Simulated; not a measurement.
**Geometry relaxation, with input and output: AcCl$_{3}$**

- system: AcCl$_{3}$ (P6₃/m, 8 atoms in the cell)
- method: DFT r2SCAN + D3(BJ) with three-body term, scalar-relativistic, plane waves, PAW, no spin polarisation

Figures and captions count atoms from 1; the log counts them from 0 in places.

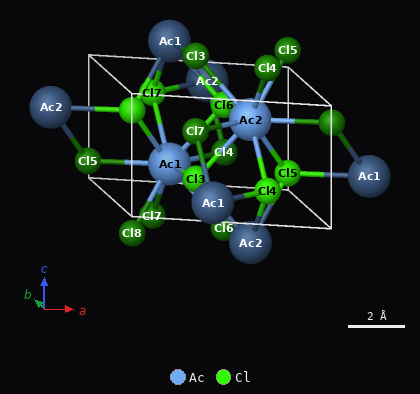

The starting structure (ball-and-stick view of the cell of the calculation, seen slightly off an axis; neighbours outside the cell are drawn fainter; atoms are numbered from 1 in the order of the input).

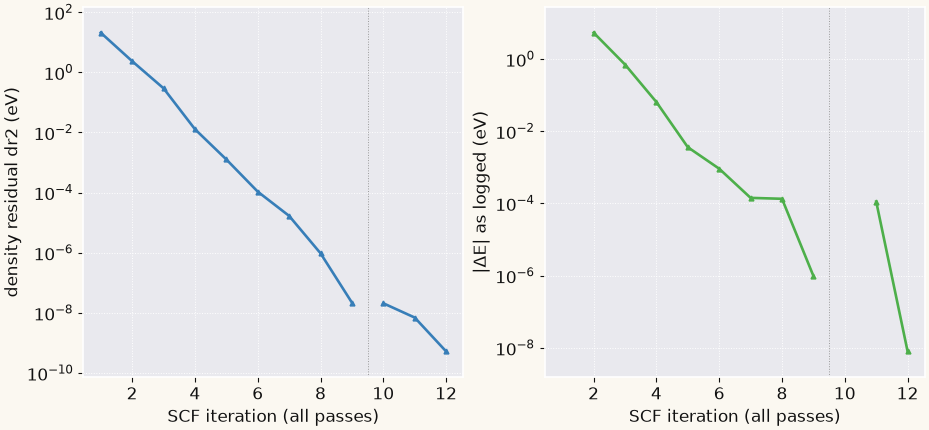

Convergence of the self-consistent field: density residual dr2 and size of the energy change against the SCF iteration. The dotted lines part the SCF passes of the relaxation: geometry steps, rejected trials and re-solves on a re-selected basis. The passes take 9 and 3 iterations.

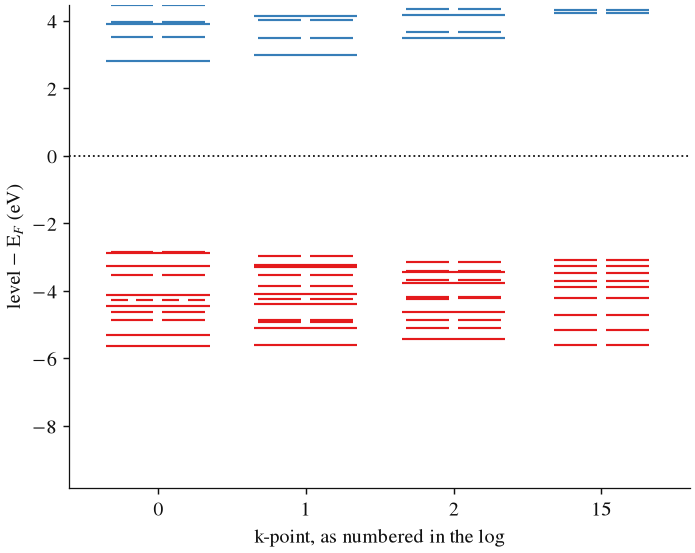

Kohn–Sham levels near the Fermi level (dotted) at the few k-points that the log prints; levels within 0.02 eV of each other stand side by side. Among these points the highest filled and lowest empty levels are 5.64 eV apart; the gap on the full mesh, 5.61 eV, has an edge at a point that isn't printed.

The input that produced these results follows, with the program's output.

### The input
```yaml
crystal:
  lattice:
    - [7.6381680498, 0.0, 0.0]
    - [-3.8190840249, 6.6148475695, 0.0]
    - [0.0, 0.0, 4.5502574158]
  atoms:
    - { symbol: Ac, position: [0.3333333333, 0.6666666667, 0.25] }
    - { symbol: Ac, position: [0.6666666667, 0.3333333333, 0.75] }
    - { symbol: Cl, position: [0.3870448477, 0.3011048091, 0.25] }
    - { symbol: Cl, position: [0.6988951909, 0.0859400386, 0.25] }
    - { symbol: Cl, position: [0.9140599614, 0.6129551523, 0.25] }
    - { symbol: Cl, position: [0.6129551523, 0.6988951909, 0.75] }
    - { symbol: Cl, position: [0.3011048091, 0.9140599614, 0.75] }
    - { symbol: Cl, position: [0.0859400386, 0.3870448477, 0.75] }
basis:
  ecutwfc: 600
  ecutrho_ratio: 5
kpoints:
  mp_grid: { grid: [4, 4, 6] }
hamiltonian:
  xc: r2scan
  dispersion: d3bjatm
scf:
  occupations: { method: gaussian, width: 0.05 }
output:
  forces: true
  stress: true
  eigenvalues: true
relax:
  f_tol: 0.02
  max_steps: 40
  cell: { stress_tol: 0.2, fix: [volume] }
```

Run as:
```bash
dft run input.yaml --threads 8 --pin off --max-ram 12288MiB --backend cpu --events-out ev --progress --plain --runs-dir out
```

### Log
```
Engine: dft, aarch64-unknown-linux-gnu
Pseudopotentials: kind: paw
Pseudopotential: Ac, paw, valence charge 21, recommended cutoff 590 eV (normal), Ac.paw
Pseudopotential: Cl, paw, valence charge 7, recommended cutoff 500 eV (meta_gga), Cl.paw
Functional definition: r2SCAN
  parameter k0 = 0.174
  parameter k1 = 0.065
  parameter a1 = 4.9479
  exchange = r2scan_x(k0 = k0, k1 = k1, a1 = a1)
  correlation = r2scan_c
Crystal: 8 atoms, lattice volume = 229.903 Å³
Basis set: ecut = 600 eV, 7675 PW (Γ), exchange–correlation on 288×288×180 points (64 copies of the dense FFT grid, shifted against one another)
Bands: 51, of which v1, the nominal top of the filled ones, is band 42 counted from 1 (41 counted from 0)
Symmetry: 12 space group operations
Space group: P63/m (ITA 176), of the structure as read, at distance tolerance 6.1e-5 Å
k-points: 16 of 96
Non-local potential: Ac, projectors of the file, l = 0: 3, l = 1: 3, l = 2: 3, l = 3: 3
Non-local potential: Cl, projectors of the file, l = 0: 2, l = 1: 2, l = 2: 2
PAW form: soft (Blöchl's): semilocal exchange-correlation on the pseudo side does not see the compensation charge
PAW frozen core: Ac, regenerated for the run's functional (the file was generated under x = pbe(κ = 0.804, μ = 0.2195149727645171), c = pbe(β = 0.06672455060314922))
PAW frozen core: Cl, regenerated for the run's functional (the file was generated under x = pbe(κ = 0.804, μ = 0.2195149727645171), c = pbe(β = 0.06672455060314922))
PAW one-centre angular grid: Ac, 590 points (default); XC on 224 Gauss nodes
PAW one-centre angular grid: Cl, 302 points (default); XC on 160 Gauss nodes
Initial density: superposition of atomic densities (chi_scale 0.1, normalization cell, long waves kept (reshape's long-wave potential 0.07 eV rms))
Initial wavefunctions: pseudopotential atomic-orbital guess
Functional: x = r2scan, c = r2scan; τ floored in thin density (d = 2e-4 eV/Å³)
SCF iter   1: F=—  HF=-38617.162991 eV  |F-HF|=—  |Δ(HF+E_count)|=         —  Δρ=5.87e-2  dr2=2.07e1  dr2_τ=2.36e-1  ethr=3.10e-3  ⟨swp⟩=19.7  Hψ=6048  notcnv=0
preconditioner: auto → Resta (q_TF=auto, 2.307 Å⁻¹)  ε∞=4.1  [insulator: Δε(μ)=3.382 eV  Ē_g=10.751 eV  σ=0.050 eV  W_gap=1.00  n_scr=44 (ndim 8)  ℏωp=19.0 eV  f_vac=0.089  D(μ)=0.00/eV (n_scr^D=0)  ε∞_Penn≈4.1]
SCF iter   2: F=—  HF=-38611.802844 eV  |F-HF|=—  |Δ(HF+E_count)|=    5.36e0  Δρ=1.92e-2  dr2=2.34e0  dr2_τ=1.50e-1  ethr=3.10e-3  ⟨swp⟩=8.7  Hψ=2801  notcnv=0  defer=54
SCF iter   3: F=—  HF=-38611.099420 eV  |F-HF|=—  |Δ(HF+E_count)|=   7.03e-1  Δρ=7.39e-3  dr2=2.93e-1  dr2_τ=1.05e-2  ethr=2.78e-3  ⟨swp⟩=8.4  Hψ=1911  notcnv=0  defer=57
SCF iter   4: F=—  HF=-38611.035290 eV  |F-HF|=—  |Δ(HF+E_count)|=   6.41e-2  Δρ=1.91e-3  dr2=1.28e-2  dr2_τ=1.10e-3  ethr=3.49e-4  ⟨swp⟩=7.9  Hψ=1862  notcnv=0  defer=58
SCF iter   5: F=—  HF=-38611.038889 eV  |F-HF|=—  |Δ(HF+E_count)|=   3.60e-3  Δρ=5.18e-4  dr2=1.26e-3  dr2_τ=2.77e-5  ethr=1.53e-5  ⟨swp⟩=2.9  Hψ=1228  notcnv=0  defer=49
SCF iter   6: F=—  HF=-38611.039801 eV  |F-HF|=—  |Δ(HF+E_count)|=   9.12e-4  Δρ=1.53e-4  dr2=1.07e-4  dr2_τ=4.58e-6  ethr=1.50e-6  ⟨swp⟩=2.3  Hψ=1304  notcnv=0  defer=47
SCF iter   7: F=—  HF=-38611.039943 eV  |F-HF|=—  |Δ(HF+E_count)|=   1.42e-4  Δρ=5.29e-5  dr2=1.67e-5  dr2_τ=6.89e-7  ethr=1.27e-7  ⟨swp⟩=2.1  Hψ=1056  notcnv=0  defer=47
SCF iter   8: F=—  HF=-38611.040078 eV  |F-HF|=—  |Δ(HF+E_count)|=   1.34e-4  Δρ=1.58e-5  dr2=9.54e-7  dr2_τ=1.75e-8  ethr=1.98e-8  ⟨swp⟩=2.1  Hψ=1098  notcnv=0  defer=47
SCF iter   9: F=-38611.040079 eV  HF=-38611.040079 eV  |F-HF|=1.23e-8  |Δ(HF+E_count)|=   9.76e-7  Δρ=2.82e-6  dr2=2.18e-8  dr2_τ=1.13e-9  ethr=1.19e-10  ⟨swp⟩=25.9  Hψ=6545  notcnv=0
SCF 1 converged in 9 iterations: F = -38611.040079 eV  dr2 = 2.18e-8
  greatest PAW one-centre occupation: 0.994 electrons in one spin orbital (limit 2), on the Ac atom at site 1 (counted from 0), in its partial waves of l = 2
relax step   1: F+E_penalty+E_count = -38611.04007855 eV  Δ(F+E_penalty+E_count) = +0.000e0 eV  max|allowed force component| = 1.496e-2 eV/Å  Δτ_max = 0.0000 Å  P = -0.184 GPa  Ω = 229.903 Å³  fix = [volume]  reactions: volume -0.184 GPa  (9 SCF iters, dr2 threshold 1.00e-7 eV, accepted)
Initial density: handed on by an earlier stage of this run
Initial wavefunctions: pseudopotential atomic-orbital guess (no wavefunctions were taken with the density)
iter 1 solved again at ethr=2.10e-7 eV; its pass at ethr=3.10e-3 eV (dr2=1.77e-4 eV) is discarded
SCF iter   1: F=—  HF=-38611.039967 eV  |F-HF|=—  |Δ(HF+E_count)|=         —  Δρ=2.77e-6  dr2=2.07e-8  dr2_τ=1.03e-9  ethr=2.10e-7  ⟨swp⟩=6.0  Hψ=8020  notcnv=0
eigensolver tolerance schedule: the retry pair's looser diagonalisation over-reported the residual by 8527.83 of it (diagonalisation noise at 1.38 of the residual, at the tolerance the schedule requests for it); recorded, not acted on — ethr = c·dr2/N_el stays at c = 1.0e-1
preconditioner: auto → Resta (q_TF=auto, 2.307 Å⁻¹)  ε∞=3.1  [insulator: Δε(μ)=5.607 eV  Ē_g=13.070 eV  σ=0.050 eV  W_gap=1.00  n_scr=44 (ndim 8)  ℏωp=19.0 eV  f_vac=0.120  D(μ)=0.00/eV (n_scr^D=0)  ε∞_Penn≈3.1]
SCF iter   2: F=—  HF=-38611.040079 eV  |F-HF|=—  |Δ(HF+E_count)|=   1.12e-4  Δρ=1.56e-6  dr2=6.93e-9  dr2_τ=1.97e-10  ethr=2.47e-11  ⟨swp⟩=3.6  Hψ=2019  notcnv=0
SCF iter   3: F=-38611.040079 eV  HF=-38611.040079 eV  |F-HF|=6.26e-10  |Δ(HF+E_count)|=   7.93e-9  Δρ=3.49e-7  dr2=5.20e-10  dr2_τ=2.57e-11  ethr=1.52e-12  ⟨swp⟩=9.3  Hψ=4139  notcnv=0
SCF 2 converged in 3 iterations: F = -38611.040079 eV  dr2 = 5.20e-10
relax step   2: F+E_penalty+E_count = -38611.04007856 eV  Δ(F+E_penalty+E_count) = -5.239e-9 eV  max|allowed force component| = 1.497e-2 eV/Å  Δτ_max = 0.0000 Å  P = -0.184 GPa  Ω = 229.903 Å³  fix = [volume]  reactions: volume -0.184 GPa  stress off target by 3.74e-2 GPa on what of the cell is left free  SCF on the basis re-selected at this cell (its energy is not comparable with the rows above)  (3 SCF iters)
basis re-selected at this cell: Δ(F+E_penalty+E_count) = -5.239e-9 eV, ΔP = -0.000 GPa vs the last step (what re-selecting the basis moved, of the pressure what is left beyond the Pulay correction that the steps carried, after the strain that the cell walked since its last selection, with what the two solves' SCF thresholds leave and, on support functions, any second-order correction that the steps lacked; it is no measure of the basis error at this ecutwfc). This SCF's stress stands 3.74e-2 GPa from its target on what of the cell is left free (relax.cell.stress_tol is 2.00e-1 GPa) and its largest allowed force component is 1.50e-2 eV/Å (relax.f_tol is 2.00e-2 eV/Å): within both
SCF converged after 3 iterations
Free energy (F): -38611.040079 eV
Harris-Foulkes:  -38611.040079 eV  (|F-HF|=6.26e-10)
Internal energy: -38611.040079 eV  (E = F + TS)
E sigma→0 (E₀):  -38611.040079 eV
Fermi energy:    7.155402 eV
--- Per-component energies (eV) ---
  E_band       = -1600.912756
  E_kinetic    = 1759.288329
  E_local      = -9867.779889  (includes V_loc(G=0)·N_el)
  E_nonlocal   = 1425.073682
  E_hartree    = 3588.062247
  E_xc         = -1836.966789
  E_vxc        = -1312.375293  (∫ρ·V_xc dr)
  E_paw        = -27345.126215  (= ΣΔE_a)
  E_vpaw       = -854.809297  (= ΣTr[D̂ρ^β])
  E_aug_tail   = 0.001349  (compensation charges beyond the density's cutoff)
  E_vtau       = 73.564824  (kinetic-family band-sum trace: ∫τ·v_τ [+ j·A + Jᵃ·Aᵃ] dr)
  E_ewald      = -6332.039077
  E_disp       = -1.385266  (pairwise vdW)
  E_core_change = -0.168449  (= ΣΔE_core)
  E_smearing   = -0.000000  (= −TS)
  E_closure    = 0.000000  (closes the sum)
  Σ components = -38611.040079   (vs F -38611.040079, Δ=0.00e0)
--- Forces (eV/Å), atoms counted from 1 ---
  atom   1  Ac     0.00000000    -0.00000000     0.00000000
  atom   2  Ac     0.00000000     0.00000000     0.00000000
  atom   3  Cl     0.00504100    -0.01437948     0.00000000
  atom   4  Cl     0.00993250     0.01155537     0.00000000
  atom   5  Cl    -0.01497350     0.00282411     0.00000000
  atom   6  Cl    -0.00504100     0.01437948     0.00000000
  atom   7  Cl    -0.00993250    -0.01155537     0.00000000
  atom   8  Cl     0.01497350    -0.00282411     0.00000000
  max |Σ_I F_I| component: 6.94e-18 eV/Å
--- Stress (GPa, compression-positive) ---
       -0.203014       0.000000       0.000000
       -0.000000      -0.203014       0.000000
        0.000000       0.000000      -0.146949
  P = ⅓ Tr σ = -0.1843 GPa (-1.843 kbar)
--- Band table (eV; the first three rows and the last of 16) ---
  k-point 0: bands = ["-69.0353", "-69.0353", "-69.0353", "-69.0353", "-69.0316", "-69.0316", "-69.0300", "-69.0300", "-69.0300", "-69.0300", "-29.2317", "-29.2231", "-10.0898", "-10.0898", "-9.7057", "-9.5631", "-9.5631", "-8.9812", "-8.5484", "-8.4676", "-8.0035", "-8.0035", "-7.4469", "-7.4469", "1.5135", "1.8379", "2.2962", "2.2962", "2.5437", "2.5437", "2.6940", "2.8748", "2.8748", "2.8867", "2.8867", "3.0446", "3.6131", "3.6131", "3.9042", "4.2854", "4.3203", "4.3203", "9.9585", "10.6707", "10.6707", "11.0628", "11.1214", "11.1214", "11.6220", "11.6220", "11.6810"]
  k-point 1: bands = ["-69.0353", "-69.0353", "-69.0353", "-69.0353", "-69.0316", "-69.0316", "-69.0300", "-69.0300", "-69.0300", "-69.0300", "-29.2292", "-29.2217", "-10.0047", "-10.0047", "-9.9088", "-9.5097", "-9.5097", "-9.4900", "-8.2179", "-8.0859", "-8.0859", "-8.0588", "-7.5664", "-7.5664", "1.5482", "2.0532", "2.2222", "2.2222", "2.2994", "2.2994", "2.7701", "2.9237", "2.9237", "3.0676", "3.2982", "3.2982", "3.6249", "3.6249", "3.8672", "3.9243", "4.1934", "4.1934", "10.1412", "10.6296", "10.6296", "11.1717", "11.1717", "11.2999", "11.8072", "11.8072", "11.8826"]
  k-point 2: bands = ["-69.0353", "-69.0353", "-69.0353", "-69.0353", "-69.0316", "-69.0316", "-69.0300", "-69.0300", "-69.0300", "-69.0300", "-29.2236", "-29.2192", "-10.1825", "-9.9994", "-9.7789", "-9.7789", "-9.4266", "-9.4266", "-8.2258", "-8.2258", "-7.8612", "-7.8612", "-7.8086", "-7.6340", "1.7349", "2.0599", "2.0599", "2.2841", "2.2841", "2.5350", "2.9287", "2.9478", "2.9757", "2.9757", "3.3853", "3.4896", "3.4896", "3.7145", "3.7526", "3.7526", "4.0241", "4.0241", "10.6356", "10.8276", "10.8276", "11.3296", "11.4995", "11.4995", "12.0984", "12.0984", "12.1889"]
  k-point 15: bands = ["-69.0353", "-69.0353", "-69.0353", "-69.0353", "-69.0316", "-69.0316", "-69.0300", "-69.0300", "-69.0300", "-69.0300", "-29.2194", "-29.2194", "-10.3392", "-10.3392", "-9.5449", "-9.5449", "-9.1929", "-9.1929", "-8.5576", "-8.5576", "-8.1304", "-8.1304", "-7.3615", "-7.3615", "1.5542", "1.5542", "1.9850", "1.9850", "2.4387", "2.4387", "2.9471", "2.9471", "3.2704", "3.2704", "3.4539", "3.4539", "3.6920", "3.6920", "3.9063", "3.9063", "4.0700", "4.0700", "11.3847", "11.3847", "11.4617", "11.4617", "11.7023", "11.7023", "11.9836", "11.9836", "12.1518"]
--- Relaxed structure (1 steps of the walk, 1 accepted, 1 SCFs on fresh bases) ---
  F+E_penalty+E_count = -38611.04007856 eV   max|allowed force component| = 1.497e-2 eV/Å   (the final SCF, on the basis selected at the relaxed cell)
  cell:  # Å, volume = 229.9032 Å³
    - [7.638168049799167, 0.0, 0.0]
    - [-3.8190840248995834, 6.614847569500721, 0.0]
    - [0.0, 0.0, 4.5502574158]
  atoms:
    - { symbol: Ac, position: [0.3333333333333333, 0.6666666666666667, 0.25] }
    - { symbol: Ac, position: [0.6666666666666667, 0.3333333333333333, 0.75] }
    - { symbol: Cl, position: [0.3870448477, 0.3011048091, 0.25] }
    - { symbol: Cl, position: [0.6988951909, 0.0859400386, 0.25] }
    - { symbol: Cl, position: [0.9140599613999999, 0.6129551522999999, 0.25] }
    - { symbol: Cl, position: [0.6129551523, 0.6988951909, 0.75] }
    - { symbol: Cl, position: [0.3011048090999999, 0.9140599613999999, 0.75] }
    - { symbol: Cl, position: [0.08594003860000002, 0.3870448477, 0.75] }
```

### Trajectory as extended XYZ (Å, eV, eV/Å), 2 frames, from step=1 to step=2
```
8
Lattice="7.6382 0.0000 0.0000 -3.8191 6.6148 0.0000 0.0000 0.0000 4.5503" Properties=species:S:1:pos:R:3:forces:R:3 step=1 energy=-38611.04008 pressure_GPa=-0.18
Ac    0.0000    4.4099    1.1376    0.0000   0.0000   0.0000
Ac    3.8191    2.2049    3.4127    0.0000   0.0000   0.0000
Cl    1.8064    1.9918    1.1376    0.0050  -0.0144   0.0000
Cl    5.0101    0.5685    1.1376    0.0099   0.0115   0.0000
Cl    4.6408    4.0546    1.1376   -0.0150   0.0028   0.0000
Cl    2.0127    4.6231    3.4127   -0.0050   0.0144   0.0000
Cl   -1.1910    6.0464    3.4127   -0.0099  -0.0115   0.0000
Cl   -0.8217    2.5602    3.4127    0.0150  -0.0028   0.0000
8
Lattice="7.6382 0.0000 0.0000 -3.8191 6.6148 0.0000 0.0000 0.0000 4.5503" Properties=species:S:1:pos:R:3:forces:R:3 step=2 energy=-38611.04008 pressure_GPa=-0.18
Ac    0.0000    4.4099    1.1376    0.0000   0.0000   0.0000
Ac    3.8191    2.2049    3.4127    0.0000   0.0000   0.0000
Cl    1.8064    1.9918    1.1376    0.0050  -0.0144   0.0000
Cl    5.0101    0.5685    1.1376    0.0099   0.0116   0.0000
Cl    4.6408    4.0546    1.1376   -0.0150   0.0028   0.0000
Cl    2.0127    4.6231    3.4127   -0.0050   0.0144   0.0000
Cl   -1.1910    6.0464    3.4127   -0.0099  -0.0116   0.0000
Cl   -0.8217    2.5602    3.4127    0.0150  -0.0028   0.0000
```

### Results in brief

```json
{"quantity": "outcome", "value": "converged"}
{"quantity": "space group (tolerance 0.01 Å)", "value": "P6₃/m (176)"}
{"quantity": "electrons treated", "value": "84"}
{"quantity": "free energy", "value": "−38611.0401 eV"}
{"quantity": "dispersion energy", "value": "−1.3853 eV"}
{"quantity": "Fermi energy", "value": "7.155 eV"}
{"quantity": "gap on the k-point mesh", "value": "5.61 eV"}
{"quantity": "pressure", "value": "−0.18 GPa"}
{"quantity": "final volume", "value": "229.90 Å³"}
{"quantity": "largest force (length of the vector) at the end", "value": "0.015 eV/Å"}
{"quantity": "final cell", "value": "a = 7.638 Å, b = 7.638 Å, c = 4.550 Å, α = 90.00°, β = 90.00°, γ = 120.00°"}
{"quantity": "hardware", "value": "8 threads of Arm Neoverse N1, 24 GiB of memory available, shared host"}
{"quantity": "wall time", "value": "27 s (CPU time 3.2 min)"}
{"quantity": "peak memory", "value": "2.4 GiB"}
```

Spin–orbit coupling is left out, which matters for Ac.
